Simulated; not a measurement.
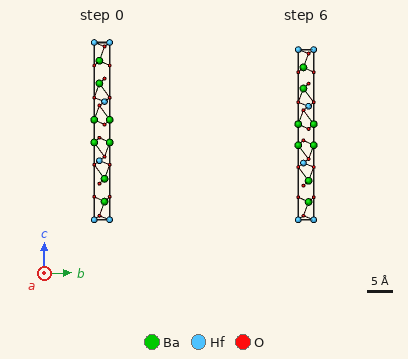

The structure of a crystal of Ba$_{2}$HfO$_{4}$ (built on the Bi2PbSe4-166 type type) before (left) and after (right) a relaxation, at one scale.

A ball-and-stick model of the conventional cell (3 times the calculation's cell), seen along the a axis. Lengths and directions refer to the drawn axes.

Level of theory: DFT, r2SCAN+rVV10, plane waves, PAW.

Input
```yaml
crystal:
  lattice:
    - [1.7937372026, 1.0356146568, 11.8869187813]
    - [-1.7937372026, 1.0356146568, 11.8869187813]
    - [0.0, -2.0712293136, 11.8869187813]
  atoms:
    - { symbol: Ba, position: [0.5640166942, 0.5640166942, 0.5640166942] }
    - { symbol: Ba, position: [0.4359833058, 0.4359833058, 0.4359833058] }
    - { symbol: Hf, position: [0.0, 0.0, 0.0] }
    - { symbol: O, position: [0.8703147933, 0.8703147933, 0.8703147933] }
    - { symbol: O, position: [0.6890131777, 0.6890131777, 0.6890131777] }
    - { symbol: O, position: [0.3109868223, 0.3109868223, 0.3109868223] }
    - { symbol: O, position: [0.1296852067, 0.1296852067, 0.1296852067] }
kpoints:
  mp_grid: { grid: [8, 8, 8] }
hamiltonian:
  xc: r2scan
  dispersion: rvv10
scf:
  occupations: { method: fermi_dirac, width: 0.03 }
relax:
  f_tol: 0.01
  cell: {}
  max_steps: 120
output:
  write_density: true
  write_potential: true
  elf: true
  volumetric_format: npy
```

Run as
```bash
dft run input.yaml --threads 4 --pin off --max-ram 4608MiB --backend cpu --events-out ev --progress --plain --runs-dir out
```

Describe what moved and what it gained.

Answer. The energy falls by 3.7 meV per atom in 5 accepted moves (6 points after the start). The largest force component goes from 0.16 to 0.00077 eV/Å. The pressure goes from 0.44 to 0.02 GPa. The SCF was repeated once at an unchanged geometry on a basis and grid sized afresh for the cell, which shifted the energy by 0.2 meV per atom at most. The largest moves relative to the cell, 0.11 Å, are those of O4 and O7. O4 goes along −c. Largest moves by element: O 0.11 Å, Ba 0.07 Å. Hf stays in place. The drawn cell changes as follows: a = b 3.587 → 3.604 Å (+0.5 %), c 35.661 → 34.237 Å (−4.0 %); the volume changes by −3.1 %. Among the contacts that change: Ba1–O6 3.534 → 3.479 Å, Ba1–Ba1 3.587 → 3.604 Å, Ba1–O4 2.285 → 2.294 Å, Hf3–O5 2.219 → 2.228 Å. The space group stays R-3m (No. 166).

The r2SCAN+rVV10 relaxation behind this (7 atoms in its input) needed 1.9 min of wall time on 4 threads of Arm Neoverse V1, with a peak memory of 1.2 GiB. The host was shared, so the time is rough. The program was a development build.
